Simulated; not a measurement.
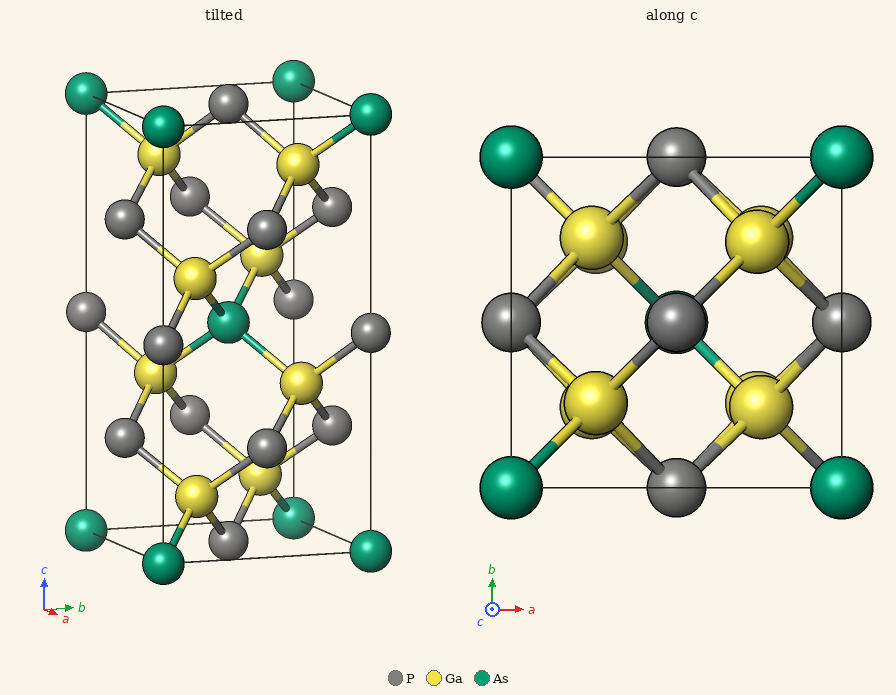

Shown here is a ball-and-stick view of the crystal, taken slightly off an axis and along the c axis. The frame is the conventional unit cell; atoms at its boundary are shown with their periodic copies.

Ga$_{4}$AsP$_{3}$, space group I-42m (No. 121), a = 5.50 Å, b = 5.50 Å, c = 11.01 Å, α = 90.00°, β = 90.00°, γ = 90.00°.

Electronic-structure method: unnamed code, difference of finished runs, DFT, PBE with spin-orbit coupling, plane waves, PAW. Parameters: a 420 eV plane-wave basis.

Predict the gap.

Answer. A semiconductor at this level, with a gap of 1.40 eV.

It derives from a structure type filled with these elements by a generator (whether the compound takes this form wasn't checked). Earlier steps of the study may have refined or changed the cell and positions. It was run through an electronic-structure code as a DFT input.
